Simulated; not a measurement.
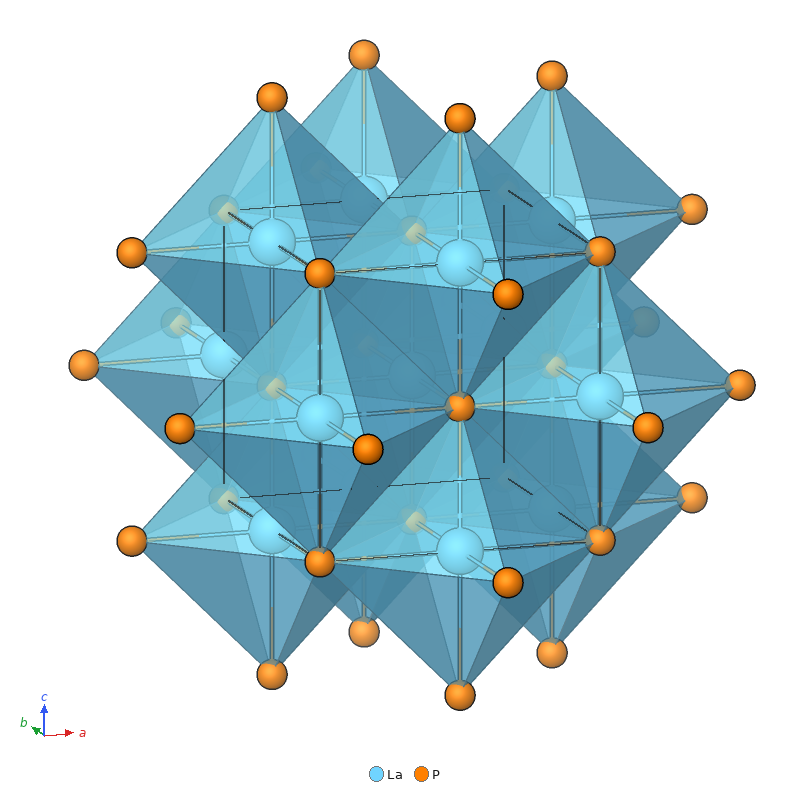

Crystal structure, polyhedral style, seen slightly off an axis. The frame is the conventional unit cell; atoms at its boundary are shown with their periodic copies. Some atoms of the next cells are drawn as well.

LaP, rock salt (NaCl type), space group Fm-3m (No. 225), a = 6.053 Å, b = 6.053 Å, c = 6.053 Å, α = 90.00°, β = 90.00°, γ = 90.00°. It goes back to a structure type known for this compound. Earlier steps of the study may have refined or changed the cell and positions. An electronic-structure calculation with the program was run on it.

This one geometry was computed with an electronic-structure code (DFT, plane waves, PAW) at four levels of theory: PBE, PBEsol, LDA and PBE with spin-orbit coupling.

### Which level gives the highest pressure at this volume, and what does that say about its equilibrium volume?

Highest: PBE (0.0 GPa) and PBE with spin-orbit coupling (0.0 GPa), which points to the largest equilibrium volume. Lowest, with the smallest volume: LDA (-4.1 GPa). Levels within 0.5 GPa of each other can't be told apart.

### How does the band gap change with the level of theory?

All levels give a metal.

### Collect the results in a table.

| level | cutoff (eV) | k-mesh of the run's cell | gap (eV) | pressure (GPa) |
| --- | --- | --- | --- | --- |
| PBE | 420 | 10×10×10 | metal | 0.0 |
| PBEsol | 420 | 10×10×10 | metal | -2.7 |
| LDA | 420 | 10×10×10 | metal | -4.1 |
| PBE with spin-orbit coupling | 420 | 10×10×10 | metal | 0.0 |

Gaps are taken on the k-mesh, the band path or extra points of each run.

Wall-clock times with 2 atoms in the input: LDA single point, 2.6 s; PBEsol single point, 2.6 s; PBE single point, 12 s; PBE single point with spin-orbit coupling, 17 s. They ran on 2 threads of Arm Neoverse N1. Launch command: `dft run input.yaml --threads 2 --pin off --max-ram 3072MiB --backend cpu --events-out ev --progress --plain --runs-dir out`. This isn't a like-for-like benchmark. The hosts were shared with other jobs. The program was a development build.
